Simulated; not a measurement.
**Two runs on PtSe**

System: PtSe (2 atoms in the cell).
Method of run A: DFT PBE+U+J, scalar-relativistic, plane waves, PAW, U = 7 eV, J = 0.9 eV on Pt atom 1 d, spin-polarised.

The structure was built on a prototype by a generator; it need not be a known phase. Text and figures count atoms from 1; the logs count them from 0 in places.

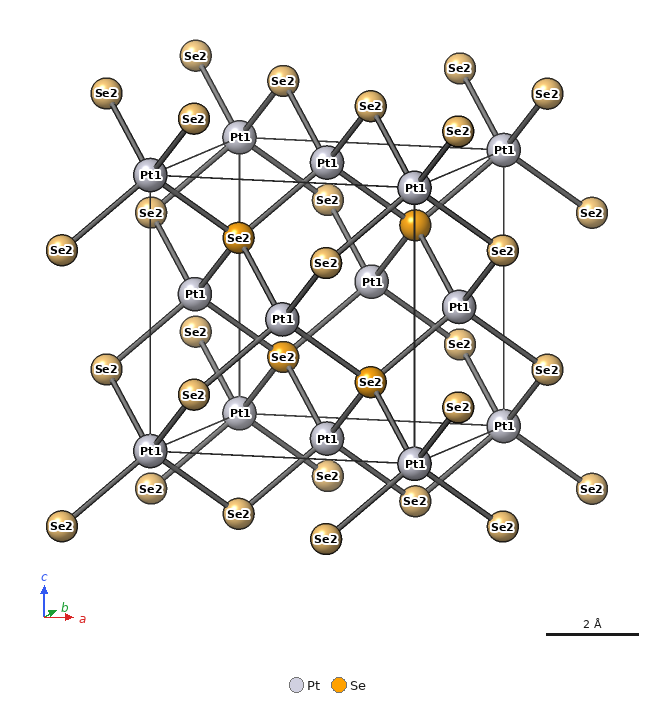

Figure 1. The input geometry (ball-and-stick view of the cell 4 times as large as that of the calculation, set on its symmetry axes, seen slightly off an axis; neighbours outside the cell are drawn fainter; atoms are numbered from 1 in the order of the input). An atom can appear more than once, as a periodic image.

### Input, run A
```yaml
crystal:
  lattice:
    - [0.0, 3.03744723, 3.03744723]
    - [3.03744723, 0.0, 3.03744723]
    - [3.03744723, 3.03744723, 0.0]
  atoms:
    - { symbol: Pt, position: [0.0, 0.0, 0.0], spin: 2.0 }
    - { symbol: Se, position: [0.25, 0.25, 0.25] }
basis:
  ecutwfc: 420
  ecutrho_ratio: 4
kpoints:
  mp_grid: { grid: [5, 5, 5] }
hamiltonian:
  xc: pbe
  hubbard:
    sites:
      - { site: 0, l: d, u: 7.0, j: 0.9, starting_ns: [{ spin: up, occupation_matrix: s0up }, { spin: down, occupation_matrix: s0down }] }
    occupation_matrices:
      s0up:
        matrix:
          - [0.97, 0.0, 0.0, 0.0, 0.0]
          - [0.0, 0.97, 0.0, 0.0, 0.0]
          - [0.0, 0.0, 0.97, 0.0, 0.0]
          - [0.0, 0.0, 0.0, 0.97, 0.0]
          - [0.0, 0.0, 0.0, 0.0, 0.97]
      s0down:
        matrix:
          - [0.95898, 0.02165, -0.0932, 0.03406, 0.00582]
          - [0.02165, 0.87634, 0.2077, -0.00157, 0.19129]
          - [-0.0932, 0.2077, 0.16997, 0.25652, -0.04848]
          - [0.03406, -0.00157, 0.25652, 0.78135, -0.27688]
          - [0.00582, 0.19129, -0.04848, -0.27688, 0.16336]
    ns_hold: { iters: 5 }
scf:
  occupations: { method: gaussian, width: 0.05 }
  lower_state_search: "off"
  max_iter: 150
output:
  forces: true
  stress: true
  eigenvalues: true
  populations: true
  hubbard: { sites: [{ site: 0, l: d }] }
magnetization:
  spin_polarized: true
```

Command:
```bash
dft run input.yaml --threads 2 --pin off --max-ram 3072MiB --backend cpu --events-out ev --progress --plain --runs-dir out
```

Hardware: 2 threads of Intel Xeon (Sapphire Rapids), 16 GiB of memory available, shared host.

### Output, shortened to warnings, some set-up lines, iterations and results (run A)
```
Warning: crystal.symmetry: narrowed to the stabiliser of the occupation matrices — unitary ops 24 → 1; lowered by the specified shell (site 0, l: d); largest admitted image defect 4.4e-16, smallest excluded 3.9e-1 — at a splitting's scale: the group the occupation matrices' own texture admits
WARN: hamiltonian.hubbard: on 1 of 2 specified blocks the occupation matrix of this SCF's result fails the test of the specified filling. At site 0 ↓ (sites count from 0 in the list of atoms of the cell that this SCF solves) the least filled combination of the orbitals specified full has occupation 0.877, and the fullest combination of the orbitals specified empty has occupation 0.896; the …
Basis set: ecut = 420 eV, 1067 PW (Γ), exchange–correlation on 60×60×60 points (8 copies of the dense FFT grid, shifted against one another)
Symmetry: 1 space group operations
k-points: 63 of 125 (time reversal used)
Initial density: superposition of atomic densities (chi_scale 0.1, normalization cell)
[...]
SCF iter   1: F=—  HF=-17988.649447 eV  |F-HF|=—  |Δ(HF+E_count)|=         —  Δρ=6.32e-2 (↑4.45e-2 ↓6.32e-2)  dr2=3.69e0  dr2_m=7.27e-1  M=2.000 μB ∫|m|=2.003 μB  β_m=0.30  …
SCF iter   2: F=—  HF=-17987.830860 eV  |F-HF|=—  |Δ(HF+E_count)|=   8.19e-1  Δρ=4.39e-2 (↑1.68e-2 ↓4.39e-2)  dr2=2.57e-1  dr2_m=3.62e-1  M=1.975 μB ∫|m|=1.981 μB  β_m=0.30  …
SCF iter   3: F=—  HF=-17987.882941 eV  |F-HF|=—  |Δ(HF+E_count)|=   5.21e-2  Δρ=3.04e-2 (↑1.16e-2 ↓3.04e-2)  dr2=9.46e-2  dr2_m=1.89e-1  M=1.973 μB ∫|m|=1.980 μB  β_m=0.30  …
SCF iter   4: F=—  HF=-17987.915820 eV  |F-HF|=—  |Δ(HF+E_count)|=   3.29e-2  Δρ=1.49e-2 (↑1.40e-2 ↓1.49e-2)  dr2=1.65e-3  dr2_m=1.07e-1  M=1.980 μB ∫|m|=1.988 μB  β_m=0.30  …
SCF iter   5: F=—  HF=-17987.944018 eV  |F-HF|=—  |Δ(HF+E_count)|=   2.82e-2  Δρ=1.07e-2 (↑1.03e-2 ↓1.07e-2)  dr2=3.82e-4  dr2_m=5.65e-2  M=1.990 μB ∫|m|=1.998 μB  β_m=1.00  …
[... 43 lines ...]
SCF iter  49: F=—  HF=-17989.108523 eV  |F-HF|=—  |Δ(HF+E_count)|=   1.28e-5  Δρ=1.43e-4 (↑8.10e-5 ↓1.43e-4)  dr2=1.35e-5  dr2_m=2.97e-6  M=0.180 μB ∫|m|=0.183 μB  …
SCF iter  50: F=—  HF=-17989.108525 eV  |F-HF|=—  |Δ(HF+E_count)|=   1.80e-6  Δρ=4.56e-6 (↑4.56e-6 ↓4.28e-6)  dr2=2.66e-8  dr2_m=3.75e-9  M=0.177 μB ∫|m|=0.180 μB  …
SCF iter  51: F=-17989.108525 eV  HF=-17989.108525 eV  |F-HF|=7.35e-10  |Δ(HF+E_count)|=  6.04e-10  Δρ=6.52e-7 (↑6.46e-7 ↓6.52e-7)  dr2=8.73e-10  dr2_m=3.33e-11  M=0.177 μB …
SCF iter  52: F=-17989.108525 eV  HF=-17989.108525 eV  |F-HF|=7.42e-10  |Δ(HF+E_count)|=  3.64e-12  Δρ=6.51e-7 (↑6.45e-7 ↓6.51e-7)  dr2=8.72e-10  dr2_m=3.32e-11  M=0.177 μB …
SCF 1 converged in 52 iterations: F = -17989.108525 eV  dr2 = 8.72e-10
SCF converged after 52 iterations
Magnetization: 0.1773 μB (17.0886 up, 16.9114 down)
Absolute magnetization: 0.1774 μB (∫|ρ↑−ρ↓|, with the PAW one-centre terms)
Spin contamination: 0.0003 ħ² per cell (⟨S²⟩ above its minimum at these occupations)
Per-site moments (μB) at R_I (Å): [(0.0869152884144816, 1.0850839163318036), (0.045373749345282245, 1.0850839163318036)]
Free energy (F): -17989.108525 eV
Harris-Foulkes:  -17989.108525 eV  (|F-HF|=7.42e-10)
Internal energy: -17989.104379 eV  (E = F + TS)
E sigma→0 (E₀):  -17989.106452 eV
Entropy (-TS):   -0.004146 eV (-2.073 meV/atom)
Fermi energy:    7.588976 eV
--- Per-component energies (eV) ---
  E_band       = -787.829534
  E_kinetic    = 753.245242
  E_local      = -5192.760802  (includes V_loc(G=0)·N_el)
  E_nonlocal   = -390.119509
  E_hartree    = 2268.283943
  E_xc         = -361.855531
  E_vxc        = -395.374645  (∫ρ·V_xc dr)
  E_hubbard    = 2.112304  (on-site DFT+U / exact-exchange correction)
  E_vhub       = -23.925719  (the Hubbard potential's part of the band-sum identity)
  E_paw        = -11368.913350  (= ΣΔE_a)
  E_vpaw       = -75.459207  (= ΣTr[D̂ρ^β])
  E_aug_tail   = -0.000377  (compensation charges beyond the density's cutoff)
  E_ewald      = -3699.096300
  E_smearing   = -0.004146  (= −TS)
  E_closure    = 0.000000  (closes the sum)
  Σ components = -17989.108525   (vs F -17989.108525, Δ=0.00e0)
--- DFT+U+J on-site energies (Liechtenstein; fll double counting; per corrected site; eV) ---
  site 0 (l=d): U=7.0000  J=0.9000  Tr N=9.2296  E_int=252.943907  E_dc=250.831603  E_U=2.112304
--- Specified on-site occupations, and those of the state reported ---
  electrons in the specified blocks: 7.8000 specified, 9.2296 found
  site 0 (l=d) ↓: largest change of an orbital's occupation 0.8780; electrons 2.9500 specified, 4.5747 found; spectral distance 1.2153
  site 0 (l=d) ↑: largest change of an orbital's occupation 0.0693; electrons 4.8500 specified, 4.6550 found; spectral distance 0.1203
--- Forces (eV/Å), atoms counted from 1 ---
  atom   1  Pt     0.00000193    -0.00000062    -0.00000134
  atom   2  Se    -0.00000137     0.00000040     0.00000089
  max |Σ_I F_I| component: 5.61e-7 eV/Å
--- Stress (GPa, compression-positive) ---
      -10.186992      -0.000025      -0.000012
       -0.000025     -10.186993       0.000035
       -0.000012       0.000035     -10.186992
  P = ⅓ Tr σ = -10.1870 GPa (-101.870 kbar)
Occupation matrices written to [file]
--- Löwdin populations: 2 sites ---
  site symbol       q [e]    m [muB]
     0     Pt     17.8863     0.0921
     1     Se     15.9717     0.0822
  spilling = 0.004176 (of n_electrons = 34.000000)
[...]
```

For run B the input was changed thus:
```diff
-    - { symbol: Pt, position: [0.0, 0.0, 0.0], spin: 2.0 }
+    - { symbol: Pt, position: [0.0, 0.0, 0.0], spin: 3.0 }
-          - [0.95898, 0.02165, -0.0932, 0.03406, 0.00582]
-          - [0.02165, 0.87634, 0.2077, -0.00157, 0.19129]
-          - [-0.0932, 0.2077, 0.16997, 0.25652, -0.04848]
-          - [0.03406, -0.00157, 0.25652, 0.78135, -0.27688]
-          - [0.00582, 0.19129, -0.04848, -0.27688, 0.16336]
+          - [0.10085, 0.13072, 0.05698, 0.18379, -0.1271]
+          - [0.13072, 0.9422, 0.00571, 0.02241, 0.08952]
+          - [0.05698, 0.00571, 0.07067, 0.16294, -0.12545]
+          - [0.18379, 0.02241, 0.16294, 0.54401, -0.40298]
+          - [-0.1271, 0.08952, -0.12545, -0.40298, 0.34227]
```

Predict how the results change.

With the same functional and potentials, run B lies 10.2 meV per atom higher. The net moment of the cell goes from 0.18 to 0.97 μB. The pressure goes from −10.19 to −4.97 GPa. The largest force goes from 0.000 to 0.278 eV/Å. The SCF takes 56 iterations against 52. On the same kind of shared host run B took about 1.5 times as long.

### Output, shortened to warnings, some set-up lines, iterations and results (run B)
```
Warning: crystal.symmetry: narrowed to the stabiliser of the occupation matrices — unitary ops 24 → 1; lowered by the specified shell (site 0, l: d); largest admitted image defect 4.4e-16, smallest excluded 2.7e-1 — at a splitting's scale: the group the occupation matrices' own texture admits
WARN: hamiltonian.hubbard: on 1 of 2 specified blocks the occupation matrix of this SCF's result fails the test of the specified filling. At site 0 ↓ (sites count from 0 in the list of atoms of the cell that this SCF solves) the least filled combination of the orbitals specified full has occupation 0.699, and the fullest combination of the orbitals specified empty has occupation 0.984; the …
Basis set: ecut = 420 eV, 1067 PW (Γ), exchange–correlation on 60×60×60 points (8 copies of the dense FFT grid, shifted against one another)
Symmetry: 1 space group operations
k-points: 63 of 125 (time reversal used)
Initial density: superposition of atomic densities (chi_scale 0.1, normalization cell)
[...]
SCF iter   1: F=—  HF=-17985.963946 eV  |F-HF|=—  |Δ(HF+E_count)|=         —  Δρ=7.32e-2 (↑7.32e-2 ↓5.87e-2)  dr2=5.53e0  dr2_m=1.33e0  M=2.272 μB ∫|m|=2.284 μB  β_m=0.30  …
SCF iter   2: F=—  HF=-17985.285888 eV  |F-HF|=—  |Δ(HF+E_count)|=   6.78e-1  Δρ=4.96e-2 (↑4.96e-2 ↓4.36e-2)  dr2=1.78e0  dr2_m=7.84e-1  M=2.115 μB ∫|m|=2.123 μB  β_m=0.30  …
SCF iter   3: F=—  HF=-17984.978561 eV  |F-HF|=—  |Δ(HF+E_count)|=   3.07e-1  Δρ=3.51e-2 (↑2.77e-2 ↓3.51e-2)  dr2=6.55e-2  dr2_m=4.81e-1  M=2.016 μB ∫|m|=2.023 μB  β_m=0.30  …
SCF iter   4: F=—  HF=-17985.039771 eV  |F-HF|=—  |Δ(HF+E_count)|=   6.12e-2  Δρ=2.50e-2 (↑2.05e-2 ↓2.50e-2)  dr2=1.24e-2  dr2_m=2.63e-1  M=2.001 μB ∫|m|=2.009 μB  β_m=0.30  …
SCF iter   5: F=—  HF=-17985.078025 eV  |F-HF|=—  |Δ(HF+E_count)|=   3.83e-2  Δρ=1.64e-2 (↑1.62e-2 ↓1.64e-2)  dr2=4.06e-4  dr2_m=1.36e-1  M=2.004 μB ∫|m|=2.012 μB  β_m=0.30  …
[... 47 lines ...]
SCF iter  53: F=—  HF=-17989.088195 eV  |F-HF|=—  |Δ(HF+E_count)|=   2.09e-5  Δρ=2.29e-5 (↑2.29e-5 ↓1.39e-5)  dr2=4.05e-7  dr2_m=5.46e-8  M=0.971 μB ∫|m|=0.992 μB  …
SCF iter  54: F=—  HF=-17989.088196 eV  |F-HF|=—  |Δ(HF+E_count)|=   8.52e-7  Δρ=5.23e-6 (↑5.23e-6 ↓3.75e-6)  dr2=2.26e-8  dr2_m=1.83e-9  M=0.971 μB ∫|m|=0.992 μB  …
SCF iter  55: F=-17989.088196 eV  HF=-17989.088196 eV  |F-HF|=5.78e-10  |Δ(HF+E_count)|=   5.60e-8  Δρ=1.43e-6 (↑1.43e-6 ↓7.48e-7)  dr2=1.14e-9  dr2_m=2.99e-10  M=0.971 μB …
SCF iter  56: F=-17989.088196 eV  HF=-17989.088196 eV  |F-HF|=5.71e-10  |Δ(HF+E_count)|=    0.00e0  Δρ=1.43e-6 (↑1.43e-6 ↓7.50e-7)  dr2=1.14e-9  dr2_m=3.00e-10  M=0.971 μB …
SCF 1 converged in 56 iterations: F = -17989.088196 eV  dr2 = 1.14e-9
SCF converged after 56 iterations
Stability not told: the SCF's own minimisation came to no verdict on its close; the lowest value that the minimisation read is 3.0e-2 (residual 2.7e-3): no lower mode is shown, and none is ruled out
Magnetization: 0.9709 μB (17.4855 up, 16.5145 down)
Absolute magnetization: 0.9911 μB (∫|ρ↑−ρ↓|, with the PAW one-centre terms)
Spin contamination: 0.0601 ħ² per cell (⟨S²⟩ above its minimum at these occupations)
Per-site moments (μB) at R_I (Å): [(0.7405174812987916, 1.0850839163318036), (0.04025735331586403, 1.0850839163318036)]
Free energy (F): -17989.088196 eV
Harris-Foulkes:  -17989.088196 eV  (|F-HF|=5.71e-10)
Internal energy: -17989.085959 eV  (E = F + TS)
E sigma→0 (E₀):  -17989.087078 eV
Entropy (-TS):   -0.002237 eV (-1.118 meV/atom)
Fermi energy:    7.765745 eV
--- Per-component energies (eV) ---
  E_band       = -790.954474
  E_kinetic    = 752.421018
  E_local      = -5186.611939  (includes V_loc(G=0)·N_el)
  E_nonlocal   = -391.248573
  E_hartree    = 2264.187302
  E_xc         = -362.107317
  E_vxc        = -395.664218  (∫ρ·V_xc dr)
  E_hubbard    = 1.394194  (on-site DFT+U / exact-exchange correction)
  E_vhub       = -24.302563  (the Hubbard potential's part of the band-sum identity)
  E_paw        = -11368.023966  (= ΣΔE_a)
  E_vpaw       = -73.922856  (= ΣTr[D̂ρ^β])
  E_aug_tail   = -0.000377  (compensation charges beyond the density's cutoff)
  E_ewald      = -3699.096300
  E_smearing   = -0.002237  (= −TS)
  E_closure    = 0.000000  (closes the sum)
  Σ components = -17989.088196   (vs F -17989.088196, Δ=0.00e0)
--- DFT+U+J on-site energies (Liechtenstein; fll double counting; per corrected site; eV) ---
  site 0 (l=d): U=7.0000  J=0.9000  Tr N=8.8823  E_int=232.534554  E_dc=231.140360  E_U=1.394194
--- Specified on-site occupations, and those of the state reported ---
  electrons in the specified blocks: 6.8500 specified, 8.8823 found
  site 0 (l=d) ↓: largest change of an orbital's occupation 0.9646; electrons 2.0000 specified, 4.0341 found; spectral distance 1.2978
  site 0 (l=d) ↑: largest change of an orbital's occupation 0.0229; electrons 4.8500 specified, 4.8482 found; spectral distance 0.0416
--- Forces (eV/Å), atoms counted from 1 ---
  atom   1  Pt    -0.16882132     0.15581448     0.15579354
  atom   2  Se     0.16882671    -0.15580843    -0.15579108
  max |Σ_I F_I| component: 6.06e-6 eV/Å
--- Stress (GPa, compression-positive) ---
       -4.737181       1.207073       1.207178
        1.207076      -5.092126      -1.295453
        1.207180      -1.295452      -5.092422
  P = ⅓ Tr σ = -4.9739 GPa (-49.739 kbar)
Occupation matrices written to [file]
--- Löwdin populations: 2 sites ---
  site symbol       q [e]    m [muB]
[...]
```

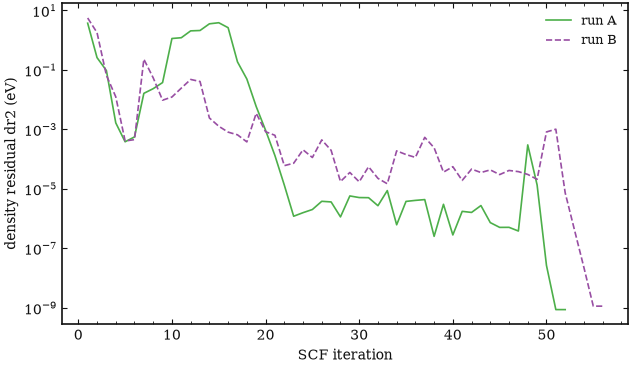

Figure 2. Convergence of the two runs: density residual dr2 against the SCF iteration. Run A takes 52 iterations in all, and run B takes 56.

### The two runs side by side

| quantity | run A | run B |
| --- | --- | --- |
| outcome | converged | converged |
| free energy per atom (eV) | −8994.5543 | −8994.5441 |
| energy per atom, smearing taken to zero (eV) | −8994.5532 | −8994.5435 |
| gap on the mesh (eV) | 0.00 | 0.00 |
| net moment of the cell (μB) | 0.18 | 0.97 |
| absolute moment of the cell (μB) | 0.18 | 0.99 |
| pressure (GPa) | −10.19 | −4.97 |
| largest force (eV/Å) | 0.000 | 0.278 |
| SCF iterations | 52 | 56 |
| irreducible k-points | 63 | 63 |
| plane waves at Γ | 1067 | 1067 |
| wall time (shared host) | 34 s | 50 s |

For both runs: Warnings: the typed occupations were not kept; the occupation matrices lower the symmetry. Spin–orbit coupling is left out, which matters for Pt. For run A: The cell is under a tension of 10.2 GPa at this level, so it is not at its volume of zero pressure.
